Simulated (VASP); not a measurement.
SnI2: band-structure calculation

System: SnI2 (Fm-3m, 3 atoms in the cell).
Method: DFT, PBE, plane waves, PAW (VASP 6.6.1).

The structure was built on a prototype by a generator. The geometry comes from this level: r2SCAN.

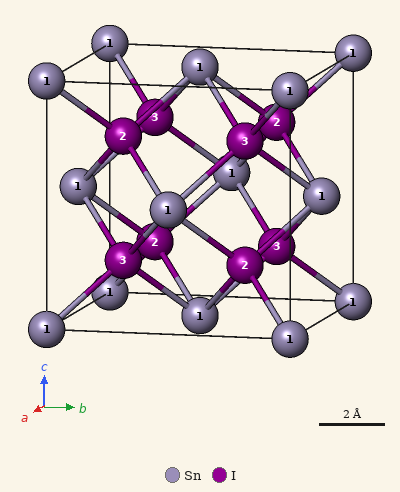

Fig. 1: The structure as given in the input (ball-and-stick view of the cell 4 times as large as that of the calculation, set on its symmetry axes, seen slightly off an axis; atoms are numbered from 1 in the order of the input). An atom can appear more than once, as a periodic image. Near neighbours in the periodic cell (some may lie outside the picture): Sn has 8 I at 3.39 Å; I has 4 Sn at 3.39 Å.

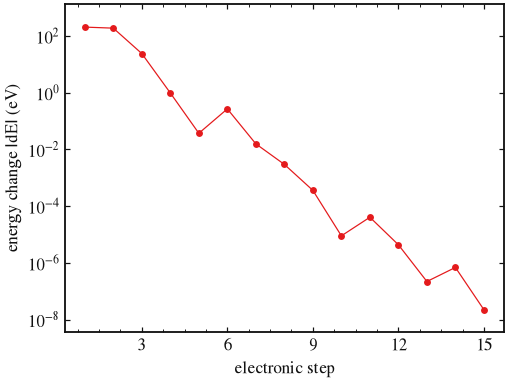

Fig. 2: Convergence of the self-consistent field: energy change |dE| against the electronic step. It takes 15 electronic steps. The density is held fixed in the first few steps, and dE rises again when its update begins.

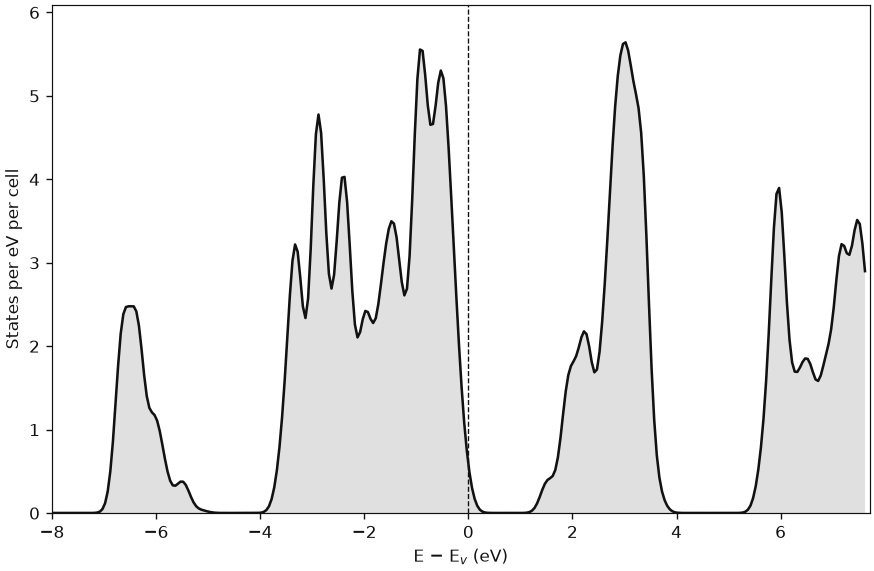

Fig. 3: Density of states (the curve is built from the levels of the k mesh with Gaussians 0.3 eV wide, which also blur the band edges), with energies from the valence-band top. There is a gap of 1.44 eV on the k-point mesh. Small ripples come from the finite k-point mesh.

These pictures come from the run below.

## INCAR
```
ENCUT = 520.000000
SIGMA = 0.020000
EDIFF = 1.00e-07
GGA = PE
PREC = Accurate
IBRION = -1
ISIF = 2
ISMEAR = -1
NBANDS = 21
NELM = 120
NSW = 0
LASPH = .TRUE.
LCHARG = .TRUE.
LELF = .TRUE.
LWAVE = .FALSE.
LREAL = .FALSE.
```

## KPOINTS
```
KPOINTS created by Atomic Simulation Environment
0
Gamma
6 6 6
0 0 0
```

## KPOINTS_OPT
```
special points
7
Reciprocal
0.0000000000 0.0000000000 0.0000000000 1
0.5000000000 0.0000000000 0.5000000000 1
0.5000000000 0.2500000000 0.7500000000 1
0.3750000000 0.3750000000 0.7500000000 1
0.5000000000 0.5000000000 0.5000000000 1
0.6250000000 0.2500000000 0.6250000000 1
0.2500000000 0.0000000000 0.2500000000 1
```

## POSCAR
```
Sn I
 1.0000000000000000
    -0.0000000000000000    3.9144020073638610    3.9144020073638610
     3.9144020073638610   -0.0000000000000000    3.9144020073638610
     3.9144020073638610    3.9144020073638610   -0.0000000000000000
 Sn  I
   1   2
Cartesian
 -0.0000000000000000  0.0000000000000000  0.0000000000000000
  1.9572010036819305  1.9572010036819305  1.9572010036819305
  5.8716030110457913  5.8716030110457913  5.8716030110457913
```

Command:
```bash
mpirun -np 1 vasp_std
```

## OSZICAR
```
N       E                     dE             d eps       ncg     rms          rms(c)
DAV:   1     0.207345763696E+03    0.20735E+03   -0.12106E+04   672   0.132E+03
DAV:   2     0.168672446425E+02   -0.19048E+03   -0.18240E+03   714   0.332E+02
DAV:   3    -0.729463138851E+01   -0.24162E+02   -0.23589E+02   827   0.107E+02
DAV:   4    -0.827940391512E+01   -0.98477E+00   -0.98360E+00   791   0.230E+01
DAV:   5    -0.831669533818E+01   -0.37291E-01   -0.37290E-01   928   0.473E+00    0.383E+00
DAV:   6    -0.804662903982E+01    0.27007E+00   -0.55775E-01   782   0.405E+00    0.239E+00
DAV:   7    -0.803084509473E+01    0.15784E-01   -0.23353E-01   757   0.190E+00    0.110E+00
DAV:   8    -0.803381966129E+01   -0.29746E-02   -0.34212E-02   757   0.135E+00    0.264E-01
DAV:   9    -0.803345876819E+01    0.36089E-03   -0.75036E-03   807   0.560E-01    0.965E-02
DAV:  10    -0.803346774208E+01   -0.89739E-05   -0.79744E-04   762   0.175E-01    0.484E-02
DAV:  11    -0.803350842416E+01   -0.40682E-04   -0.16830E-04   747   0.728E-02    0.216E-02
DAV:  12    -0.803351277349E+01   -0.43493E-05   -0.14872E-05   772   0.269E-02    0.179E-02
DAV:  13    -0.803351299360E+01   -0.22011E-06   -0.11721E-06   747   0.650E-03    0.659E-03
DAV:  14    -0.803351230410E+01    0.68950E-06   -0.24696E-06   772   0.114E-02    0.184E-03
DAV:  15    -0.803351228188E+01    0.22219E-07   -0.37608E-07   727   0.355E-03
   1 F= -.80335123E+01 E0= -.80335123E+01  d E =-.859938E-12
       N       E                     dE             ncg
DAV:   1     0.650564290845E+03   -0.39133E+04      299
DAV:   2    -0.734190192913E+03   -0.13848E+04      344
DAV:   3    -0.895526154563E+03   -0.16134E+03      373
DAV:   4    -0.901600017925E+03   -0.60739E+01      367
DAV:   5    -0.901843677111E+03   -0.24366E+00      411
DAV:   6    -0.901846885877E+03   -0.32088E-02      375
DAV:   7    -0.901847033648E+03   -0.14777E-03      425
DAV:   8    -0.901847034590E+03   -0.94212E-06      370
DAV:   9    -0.901847034607E+03   -0.16505E-07      232
```

## Parts of OUTCAR
```
k-points           NKPTS =     16   k-points in BZ     NKDIM =     16   number of bands    NBANDS=     21

   NELECT =      28.0000    total number of electrons

   dimension x,y,z NGX =    42 NGY =   42 NGZ =   42
   dimension x,y,z NGXF=    84 NGYF=   84 NGZF=   84

  energy-cutoff  :      520.00
  volume of cell :      119.96
      direct lattice vectors                 reciprocal lattice vectors
     0.000000000  3.914402007  3.914402007    -0.127733431  0.127733431  0.127733431
     3.914402007  0.000000000  3.914402007     0.127733431 -0.127733431  0.127733431
     3.914402007  3.914402007  0.000000000     0.127733431  0.127733431 -0.127733431

 k-points in reciprocal lattice and weights: KPOINTS created by Atomic Simulation Env
   0.00000000  0.00000000  0.00000000       0.005
   0.16666667  0.00000000  0.00000000       0.037
   0.33333333  0.00000000  0.00000000       0.037
   0.50000000  0.00000000  0.00000000       0.019
   0.16666667  0.16666667  0.00000000       0.028
   0.33333333  0.16666667  0.00000000       0.111
   0.50000000  0.16666667  0.00000000       0.111
  -0.33333333  0.16666667  0.00000000       0.111
  -0.16666667  0.16666667  0.00000000       0.056
   0.33333333  0.33333333  0.00000000       0.028
   0.50000000  0.33333333  0.00000000       0.111
  -0.33333333  0.33333333  0.00000000       0.056
   0.50000000  0.50000000  0.00000000       0.014
   0.50000000  0.33333333  0.16666667       0.111
  -0.33333333  0.33333333  0.16666667       0.111
  -0.33333333  0.50000000  0.16666667       0.056

 E-fermi :   3.7773

 k-point     1 :       0.0000    0.0000    0.0000
  band No.  band energies     occupation
      1     -18.0399      2.00000
      2     -18.0399      2.00000
      3     -18.0374      2.00000
      4     -18.0374      2.00000
      5     -18.0374      2.00000
      6      -9.1150      2.00000
      7      -7.8208      2.00000
      8      -1.8290      2.00000
      9       0.9491      2.00000
     10       0.9491      2.00000
     11       0.9491      2.00000
     12       1.9929      2.00000
     13       1.9929      2.00000
     14       1.9929      2.00000
     15       5.0640      0.00000
     16       5.0640      0.00000
     17       5.0640      0.00000
     18       8.9157      0.00000
     19       8.9157      0.00000
     20       9.2677      0.00000
     21      13.3768      0.00000

 k-point     2 :       0.1667    0.0000    0.0000
  band No.  band energies     occupation
      1     -18.0399      2.00000
      2     -18.0399      2.00000
      3     -18.0376      2.00000
      4     -18.0372      2.00000
      5     -18.0372      2.00000
      6      -9.0221      2.00000
      7      -7.8946      2.00000
      8      -2.1417      2.00000
      9       0.8002      2.00000
     10       0.9135      2.00000
     11       0.9135      2.00000
     12       1.8952      2.00000
     13       1.8952      2.00000
     14       2.5613      2.00000
     15       5.2158      0.00000
     16       5.2832      0.00000
     17       5.2832      0.00000
     18       9.3427      0.00000
     19       9.3427      0.00000
     20       9.8770      0.00000
     21      12.0860      0.00000

 k-point     3 :       0.3333    0.0000    0.0000
  band No.  band energies     occupation
      1     -18.0399      2.00000
      2     -18.0399      2.00000
      3     -18.0380      2.00000
      4     -18.0369      2.00000
      5     -18.0369      2.00000
      6      -8.7687      2.00000
      7      -8.1091      2.00000
      8      -2.6840      2.00000
      9       0.8698      2.00000
     10       0.8704      2.00000
     11       0.8704      2.00000
     12       1.6767      2.00000
     13       1.6767      2.00000
     14       2.9753      2.00000
     15       5.8428      0.00000
     16       5.8428      0.00000
     17       6.1166      0.00000
     18       9.9422      0.00000
     19      10.1956      0.00000
     20      10.1956      0.00000
     21      11.9706      0.00000

 k-point     4 :       0.5000    0.0000    0.0000
  band No.  band energies     occupation
      1     -18.0399      2.00000
      2     -18.0399      2.00000
      3     -18.0382      2.00000
      4     -18.0368      2.00000
      5     -18.0368      2.00000
      6      -8.4457      2.00000
      7      -8.4124      2.00000
      8      -2.9222      2.00000
      9       0.8649      2.00000
     10       0.8649      2.00000
     11       0.9562      2.00000
     12       1.5557      2.00000
     13       1.5557      2.00000
     14       3.0351      2.00000
     15       6.2133      0.00000
     16       6.2133      0.00000
     17       6.8250      0.00000
     18       9.6607      0.00000
     19      10.2321      0.00000
     20      10.2321      0.00000
     21      12.2106      0.00000

 k-point     5 :       0.1667    0.1667    0.0000
  band No.  band energies     occupation
      1     -18.0399      2.00000
      2     -18.0398      2.00000
      3     -18.0378      2.00000
      4     -18.0371      2.00000
      5     -18.0371      2.00000
      6      -8.9953      2.00000
      7      -7.9088      2.00000
      8      -2.2530      2.00000
      9       0.5545      2.00000
     10       0.5545      2.00000
     11       1.4255      2.00000
     12       1.9878      2.00000
     13       2.3090      2.00000
     14       2.3090      2.00000
     15       4.8023      0.00000
     16       5.5738      0.00000
     17       5.5738      0.00000
     18       9.1341      0.00000
     19       9.5709      0.00000
     20      10.1594      0.00000
     21      12.4272      0.00000

 k-point     6 :       0.3333    0.1667    0.0000
  band No.  band energies     occupation
      1     -18.0399      2.00000
      2     -18.0398      2.00000
      3     -18.0381      2.00000
      4     -18.0370      2.00000
      5     -18.0368      2.00000
      6      -8.8084      2.00000
      7      -8.0495      2.00000
      8      -2.7344      2.00000
      9       0.3734      2.00000
     10       0.4179      2.00000
     11       1.5603      2.00000
     12       1.9006      2.00000
     13       2.3358      2.00000
     14       2.7216      2.00000
     15       5.2057      0.00000
     16       6.1056      0.00000
     17       6.1122      0.00000
     18       9.7278      0.00000
     19       9.8817      0.00000
     20      10.5239      0.00000
     21      11.5797      0.00000

 k-point     7 :       0.5000    0.1667    0.0000
  band No.  band energies     occupation
      1     -18.0399      2.00000
      2     -18.0398      2.00000
      3     -18.0381      2.00000
      4     -18.0370      2.00000
      5     -18.0367      2.00000
      6      -8.5211      2.00000
      7      -8.3015      2.00000
      8      -3.0762      2.00000
      9       0.3965      2.00000
     10       0.4408      2.00000
     11       1.2731      2.00000
     12       2.0777      2.00000
     13       2.2634      2.00000
     14       2.7710      2.00000
     15       6.1113      0.00000
     16       6.3623      0.00000
     17       6.6062      0.00000
     18       9.2733      0.00000
     19      10.4206      0.00000
     20      11.1962      0.00000
     21      11.6246      0.00000

 k-point     8 :      -0.3333    0.1667    0.0000
  band No.  band energies     occupation
      1     -18.0399      2.00000
      2     -18.0398      2.00000
      3     -18.0379      2.00000
      4     -18.0371      2.00000
      5     -18.0368      2.00000
      6      -8.6109      2.00000
      7      -8.2253      2.00000
      8      -2.9887      2.00000
      9       0.3944      2.00000
     10       0.7665      2.00000
     11       1.0401      2.00000
     12       1.7244      2.00000
     13       2.4398      2.00000
     14       2.8413      2.00000
     15       5.9319      0.00000
     16       6.1763      0.00000
     17       6.5624      0.00000
     18       9.1326      0.00000
     19      10.7182      0.00000
     20      10.7975      0.00000
     21      11.8838      0.00000

 k-point     9 :      -0.1667    0.1667    0.0000
  band No.  band energies     occupation
      1     -18.0399      2.00000
      2     -18.0398      2.00000
      3     -18.0378      2.00000
      4     -18.0371      2.00000
      5     -18.0371      2.00000
      6      -8.8798      2.00000
      7      -8.0043      2.00000
      8      -2.5374      2.00000
      9       0.5266      2.00000
     10       0.8317      2.00000
     11       1.2963      2.00000
     12       1.3342      2.00000
     13       2.5307      2.00000
     14       2.6224      2.00000
     15       5.4132      0.00000
     16       5.4418      0.00000
     17       6.0023      0.00000
     18       9.5364      0.00000
     19      10.0896      0.00000
     20      10.1826      0.00000
     21      11.7850      0.00000

 k-point    10 :       0.3333    0.3333    0.0000
  band No.  band energies     occupation
      1     -18.0400      2.00000
      2     -18.0397      2.00000
      3     -18.0387      2.00000
      4     -18.0366      2.00000
      5     -18.0366      2.00000
      6      -8.7245      2.00000
      7      -8.0727      2.00000
      8      -3.0537      2.00000
      9       0.0527      2.00000
     10       0.0527      2.00000
     11       1.8435      2.00000
     12       2.5630      2.00000
     13       2.7506      2.00000
     14       2.7506      2.00000
     15       4.8338      0.00000
     16       6.5481      0.00000
     17       6.5481      0.00000
     18       9.5785      0.00000
     19       9.7392      0.00000
     20      11.3949      0.00000
     21      11.6144      0.00000

 k-point    11 :       0.5000    0.3333    0.0000
  band No.  band energies     occupation
      1     -18.0400      2.00000
      2     -18.0397      2.00000
      3     -18.0387      2.00000
      4     -18.0367      2.00000
      5     -18.0365      2.00000
      6      -8.5602      2.00000
      7      -8.1921      2.00000
      8      -3.3348      2.00000
      9      -0.0253      2.00000
     10       0.0132      2.00000
     11       1.8780      2.00000
     12       2.4983      2.00000
     13       2.7048      2.00000
     14       3.0254      2.00000
     15       5.5461      0.00000
     16       6.6481      0.00000
     17       6.7276      0.00000
     18       9.2536      0.00000
     19      10.4674      0.00000
     20      10.9678      0.00000
     21      11.4323      0.00000

 k-point    12 :      -0.3333    0.3333    0.0000
  band No.  band energies     occupation
      1     -18.0400      2.00000
      2     -18.0397      2.00000
      3     -18.0380      2.00000
      4     -18.0373      2.00000
      5     -18.0366      2.00000
      6      -8.3913      2.00000
      7      -8.3801      2.00000
      8      -3.3137      2.00000
      9       0.0732      2.00000
     10       0.2702      2.00000
     11       1.6612      2.00000
     12       2.2995      2.00000
     13       2.3521      2.00000
     14       3.1026      2.00000
     15       6.3190      0.00000
     16       6.3547      0.00000
     17       6.4472      0.00000
     18       8.9823      0.00000
     19      11.1057      0.00000
     20      11.3480      0.00000
     21      11.7459      0.00000

 k-point    13 :       0.5000    0.5000    0.0000
  band No.  band energies     occupation
      1     -18.0401      2.00000
      2     -18.0396      2.00000
      3     -18.0391      2.00000
      4     -18.0364      2.00000
      5     -18.0364      2.00000
      6      -8.5680      2.00000
      7      -8.1494      2.00000
      8      -3.4466      2.00000
      9      -0.1401      2.00000
     10      -0.1401      2.00000
     11       1.7371      2.00000
     12       2.9596      2.00000
     13       2.9596      2.00000
     14       3.3064      2.00000
     15       5.0306      0.00000
     16       6.9582      0.00000
     17       6.9582      0.00000
     18       8.9611      0.00000
     19      10.2695      0.00000
     20      10.5380      0.00000
     21      12.3700      0.00000

 k-point    14 :       0.5000    0.3333    0.1667
  band No.  band energies     occupation
      1     -18.0400      2.00000
      2     -18.0397      2.00000
      3     -18.0382      2.00000
      4     -18.0370      2.00000
      5     -18.0366      2.00000
      6      -8.6204      2.00000
      7      -8.1811      2.00000
      8      -3.1244      2.00000
      9      -0.0052      2.00000
     10       0.5666      2.00000
     11       1.3583      2.00000
     12       2.3759      2.00000
     13       2.4563      2.00000
     14       2.8818      2.00000
     15       5.6291      0.00000
     16       6.2850      0.00000
     17       6.6479      0.00000
     18       9.2742      0.00000
     19      10.4471      0.00000
     20      10.8514      0.00000
     21      11.8295      0.00000

 k-point    15 :      -0.3333    0.3333    0.1667
  band No.  band energies     occupation
      1     -18.0399      2.00000
      2     -18.0397      2.00000
      3     -18.0378      2.00000
      4     -18.0375      2.00000
      5     -18.0365      2.00000
      6      -8.3901      2.00000
      7      -8.3813      2.00000
      8      -3.3125      2.00000
      9      -0.1508      2.00000
     10       0.9230      2.00000
     11       0.9963      2.00000
     12       2.3481      2.00000
     13       2.7596      2.00000
     14       2.8836      2.00000
     15       6.2693      0.00000
     16       6.3639      0.00000
     17       6.4554      0.00000
     18       9.2593      0.00000
     19      10.7746      0.00000
     20      11.1435      0.00000
     21      11.3202      0.00000

 k-point    16 :      -0.3333    0.5000    0.1667
  band No.  band energies     occupation
      1     -18.0400      2.00000
      2     -18.0397      2.00000
      3     -18.0384      2.00000
      4     -18.0370      2.00000
      5     -18.0363      2.00000
      6      -8.4720      2.00000
      7      -8.2635      2.00000
      8      -3.4335      2.00000
      9      -0.2945      2.00000
     10       0.4055      2.00000
     11       1.7938      2.00000
     12       2.0467      2.00000
     13       3.0361      2.00000
     14       3.2187      2.00000
     15       5.8985      0.00000
     16       6.4092      0.00000
     17       6.6925      0.00000
     18       9.4499      0.00000
     19      10.6411      0.00000
     20      10.8614      0.00000
     21      11.3456      0.00000

  Total        0.2421227      0.2421227      0.2421227      0.0000000      0.0000000     -0.0000000
  in kB        3.2338491      3.2338491      3.2338491      0.0000000      0.0000000     -0.0000000
  external PRESSURE =       3.2338491 kB  Pullay stress =       0.0000000 kB

 POSITION                                       TOTAL-FORCE (eV/Angst)
 -----------------------------------------------------------------------------------
      0.00000      0.00000      0.00000        -0.000000      0.000000     -0.000000
      1.95720      1.95720      1.95720        -0.000000     -0.000000     -0.000000
      5.87160      5.87160      5.87160         0.000000      0.000000      0.000000
 -----------------------------------------------------------------------------------
    total drift:                               -0.000000      0.000000      0.000000

  FREE ENERGIE OF THE ION-ELECTRON SYSTEM (eV)
  ---------------------------------------------------
  free  energy   TOTEN  =        -8.0335122819 eV

  energy  without entropy=       -8.0335122819  energy(sigma->0) =       -8.03351228
```

## Summary

```csv
quantity,value
outcome,converged
space group (tolerance 0.01 Å),Fm-3m (225)
electrons treated,28
free energy,−8.0335 eV
Fermi energy,3.777 eV
band gap,1.44 eV
pressure,0.32 GPa
largest force (length of the vector),under 0.001 eV/Å
hardware,"1 CPU thread, shared host"
wall time,58 s
peak memory,0.28 GiB
```

Spin-orbit coupling is left out, which matters for I.

Hardware: one MPI rank of Intel Xeon Platinum 8488C. The machine was shared with other jobs.
